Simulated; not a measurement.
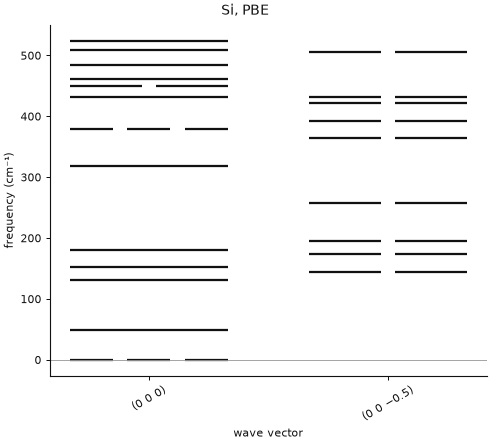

The plot gives the computed phonon frequencies at several wave vectors (in fractions of the reciprocal vectors of the given cell) for Si, space group Cmcm (No. 63). Imaginary frequencies are drawn as negative.

Starting cell:
```
CELL_PARAMETERS angstrom
2.87200 -5.98279 0.00000
2.87200 5.98279 0.00000
0.00000 0.00000 3.84724
ATOMIC_POSITIONS crystal
Si 0.01111 0.40150 0.75000
Si 0.40150 0.01111 0.25000
Si 0.59850 0.98889 0.75000
Si 0.98889 0.59850 0.25000
Si 0.44399 0.55601 0.75000
Si 0.55601 0.44399 0.25000
```

Calculation: harmonic phonon frequencies at the irreducible points of a q mesh with atoms at rest in the given cell, q in fractions of the reciprocal cell vectors, no long-range term at q = 0, imaginary frequencies are negative, the first points where there are many; plane waves with PAW datasets. Level: PBE, no spin polarisation.

wave cutoff 420 eV; k mesh 8×8×10; occupations fixed; pressure 0 GPa; phonon method linear response; q mesh 1×1×2.

### Are there unstable modes?

No frequency is imaginary, so the structure is stable to these displacements at the wave vectors computed.

### What is the highest frequency?

The highest mode among the wave vectors computed lies at 523.1 cm⁻¹, at (0 0 0).

Keep in mind: a crossing between the sampled k points may be missed; response not fully shown to be converged on the k mesh.

Run time: the PBE phonon run behind this needed 17 min on one thread of Arm Neoverse V2, with a peak memory of 1.8 GiB. Launch command: `dft run input.yaml --threads 1 --pin off --max-ram 2560MiB --backend cpu --events-out ev --progress --plain --runs-dir out`. The host was shared, so the time is rough. The program was a development build.
